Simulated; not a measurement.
## Electronic structure of AuCl2 in real space

The calculation's input:

```
crystal:
  lattice:
    - [4.2040544542, 0.0, 0.0]
    - [0.0, 4.7326517264, 0.0]
    - [-1.6144498013, 0.0, 4.0154972314]
  atoms:
    - { symbol: Au, position: [0.9414033844, 0.5, 0.0581805218] }
    - { symbol: Cl, position: [0.0004438126, 0.0, 0.005333024] }
    - { symbol: Cl, position: [0.3914861363, 0.5, 0.603153121] }
basis:
  ecutwfc: 420
kpoints:
  mp_grid: { grid: [12, 10, 12] }
hamiltonian:
  xc: pbe
  dispersion: d3bj
scf:
  occupations: { method: gaussian, width: 0.1 }
output:
  forces: true
  stress: true
  eigenvalues: true
  write_density: true
  write_potential: true
  elf: true
  volumetric_format: npy
relax:
  adjacent_minimum: "off"
  f_tol: 0.01
  max_steps: 80
  cell: { stress_tol: 0.05 }
```

Launched as:

```sh
dft run input.yaml --threads 1 --pin off --max-ram 2560MiB --backend cpu --events-out ev --progress --plain --runs-dir out
```

Below, planes, directions and counts refer to the conventional cell (a = 4.19 Å, b = 4.75 Å, c = 4.31 Å, α = 90.00°, β = 111.59°, γ = 90.00°).

The fields are those of the run's last geometry, not of the input's.

Space group Pm; a structure generated by program, which may or may not match a known phase; changed on purpose from its base cell (the structure that the rattled cell fell into); computed without spin polarisation.

Level of theory: DFT PBE+D3(BJ), scalar-relativistic, plane waves, PAW.

The density is the valence pseudo-density of a PAW calculation; it isn't the true density close to the nuclei.

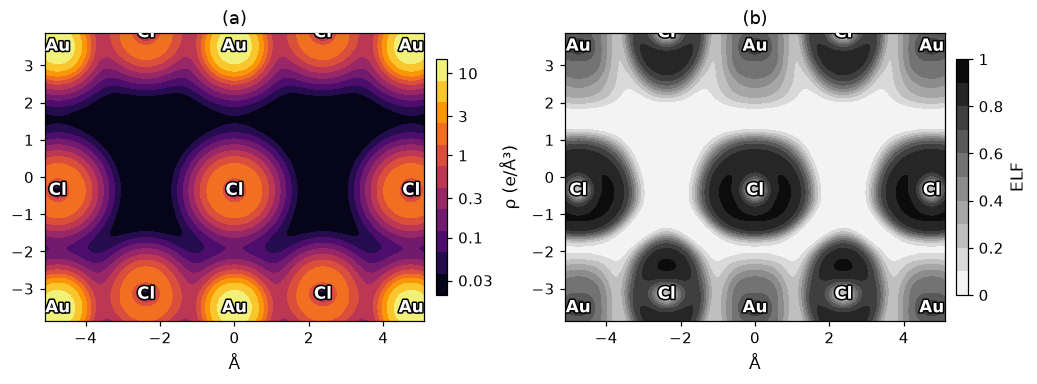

Figure 1. (a) valence pseudo-density; (b) electron localisation function on the (101) plane of the conventional cell.

### Describe what can be read from this map.

- The section cuts through Au and Cl sites.
- Au–Cl (2.40 Å): ρ at the midpoint is about 0.58 e/Å³; the ELF peaks at about 0.80 in the valence shell of Cl, 0.8 Å from its nucleus, and drops to about 0.25 between the two atoms.
- Between the atoms the lowest density in this plane is 0.004 e/Å³.
- The features right at Au lie inside the PAW spheres, where the map follows smoothed inner orbitals and isn't to be read closely.

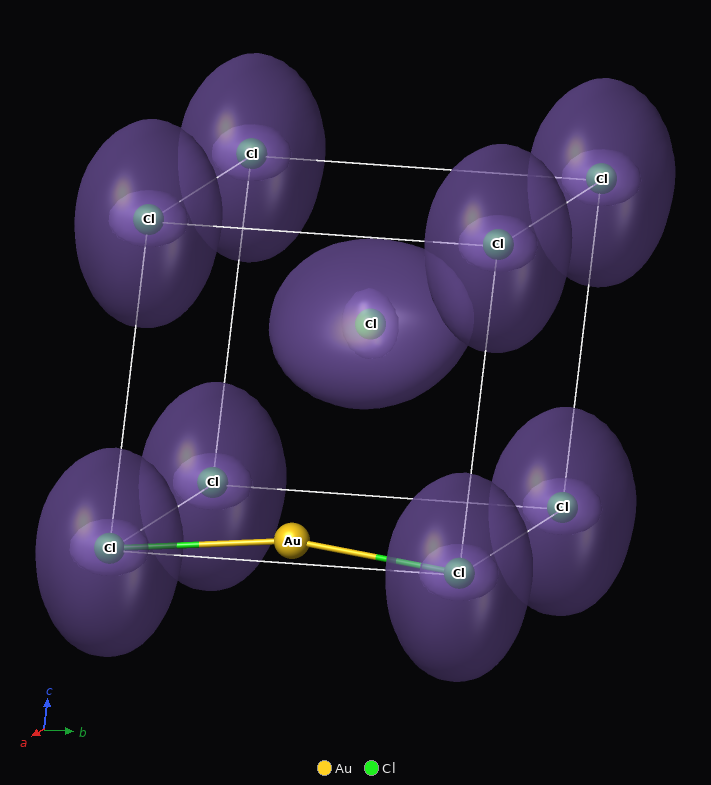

Figure 2. Isosurface of the ELF at 0.7 (purple), seen slightly off an axis. Core shells and regions of very low density are left out. Sticks mark near contacts.

### Identify the bonds, lone pairs and shells in this picture.

At this value the surface marks out two regions wrapped around Cl (the valence shell of each), counted in one cell of 3 atoms. Any copies at cell faces, edges or corners count once.

### Metal or insulator at this level of theory?

It has no gap at the Fermi level in this calculation.

Time and hardware: the PBE+D3(BJ) cell relaxation behind this (3 atoms in its input) took 9.8 min of wall time on one thread of Intel Xeon at 2.5 GHz (Skylake/Cascade Lake), with a peak memory of 0.97 GiB. The host was shared with other jobs. The program was a development build.
